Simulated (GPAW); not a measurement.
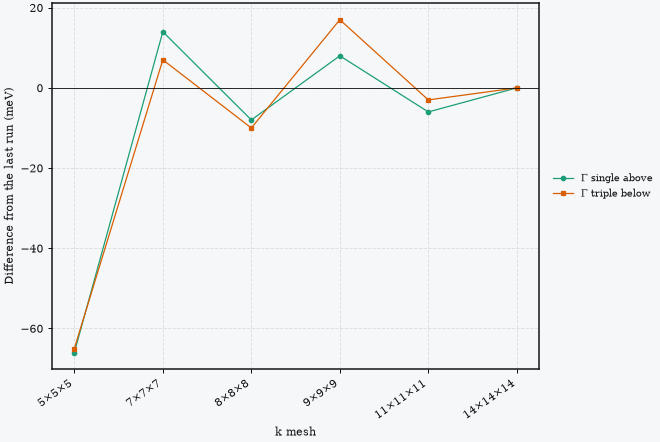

Levels of CsCl-type CuO, space group Pm-3m (No. 221), 2 atoms in the cell (cubic a = 2.553 Å), a metal, as the k mesh is raised at fixed smearing. Each is counted from the Fermi level of its run and named by k point, degeneracy (spin aside) and its side in the last run. Method: r2SCAN, GPAW PAW data sets (gpaw-data 1.2.1), no spin polarisation, no spin-orbit coupling, 800 eV cutoff, Fermi-Dirac smearing of 0.05 eV (GPAW).

Q: How do these levels converge with the mesh?

A: They move together: their mean lies up to 66 meV from that of the last run, and each level follows the mean within 4 meV. So it is mostly the Fermi level that moves: it is fixed by counting states on the mesh. From 7×7×7 on, all stay within 20 meV of the last run.

```
  k mesh  Γ single above (eV)  Γ triple below (eV)
   5×5×5                1.761               −1.846
   7×7×7                1.841               −1.774
   8×8×8                1.819               −1.791
   9×9×9                1.835               −1.764
11×11×11                1.821               −1.784
14×14×14                1.827               −1.781
```

The PAW data sets were made with another functional. An odd number of electrons without spin polarisation forces a metal; a magnetic or distorted state may lie lower. The run has no spin polarisation, though such a crystal can be magnetic. Semilocal functionals often make such compounds metallic where correlation or magnetic order opens a gap, which also shifts bond lengths. The usual form of CuO is monoclinic. The cell was built from a pattern and not relaxed, so its bond lengths can be off.

Time and hardware: 6 timed runs behind this took 33 s to 4.1 min of wall time each (median 82 s), on one thread of Intel Xeon Platinum 8259CL (Skylake/Cascade Lake). The hosts were shared with other jobs, which can slow a run.
